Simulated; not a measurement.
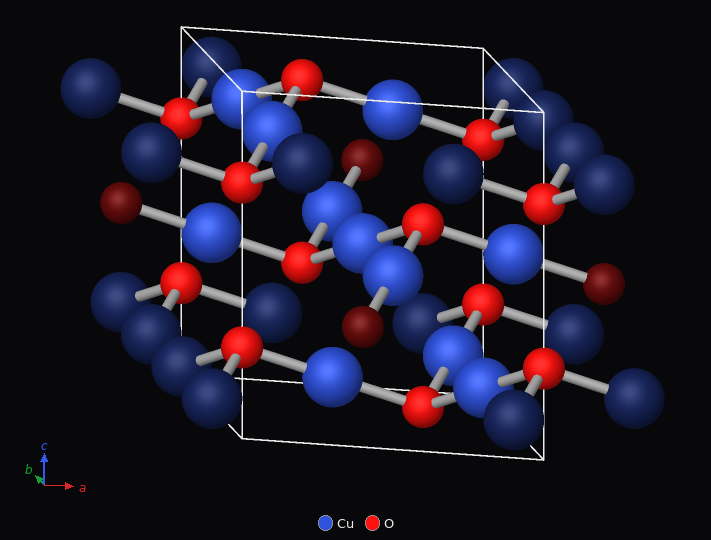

A ball-and-stick rendering, viewed slightly off an axis. The wireframe shows the conventional unit cell. The first bonded neighbours in the surrounding cells are also shown, in fainter colours. Cell: a = 5.93 Å, b = 5.93 Å, c = 6.59 Å, α = 90.00°, β = 90.00°, γ = 120.00°.

The model was built from a structure type filled with these elements by a generator (whether the compound takes this form wasn't checked). Earlier steps of the study, as a rule a relaxation of our own, may have changed the cell and positions, so they can lie some per cent off the listed ones. It went into a calculation with the program.

Question: In words:

Answer: The material is Cu₃O₂. It takes space group R-3m (No. 166) on a rhombohedral (trigonal R) lattice. One cell contains 9 Cu, 6 O, 15 atoms in all. Cu bonds to two O in a linear arrangement at about 1.8 Å. The coordination shell of O holds three Cu in a trigonal pyramidal arrangement at about 1.8 Å. Some metal-metal contacts may not be counted. The contacts within bonding distance build Cu3O2 layers parallel to (001).

Method used: DFT PBE, scalar-relativistic, plane waves, PAW. It ran with a 420 eV plane-wave basis, k-points about 0.13 Å⁻¹ apart, Gaussian smearing of 0.1 eV, no spin polarisation.

Question: What is the electronic character?

Answer: No gap: in this calculation bands cross the Fermi level.

Question: Predict the Bader charges.

Answer: Cu +0.67 e; O -1.00 e.

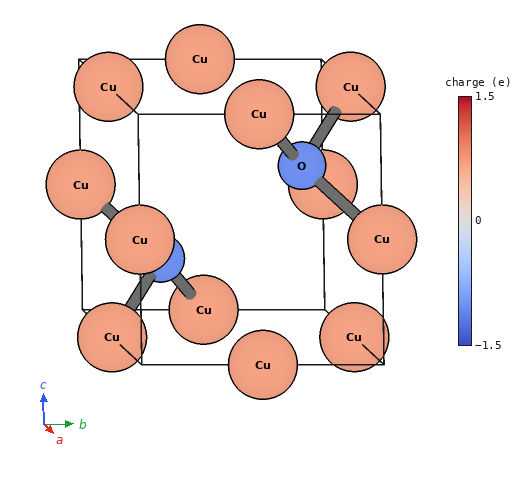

The atoms coloured by those charges. The run's cell of 5 atoms is drawn, so axes and origin can differ from the first picture.

Question: Has the structure come to rest?

Answer: Yes. All forces vanish to within 0.01 eV/Å. The pressure is 0.0 GPa, close to zero.

The PBE single point behind this (5 atoms in its input) needed 2.5 min (wall time) on one thread of Intel Xeon Platinum 8488C (Sapphire Rapids), with a peak memory of 0.91 GiB. The command was `dft run input.yaml --threads 1 --pin off --max-ram 3072MiB --backend cpu --events-out ev --progress --plain --runs-dir out`. The host was shared, and the program was a development build.
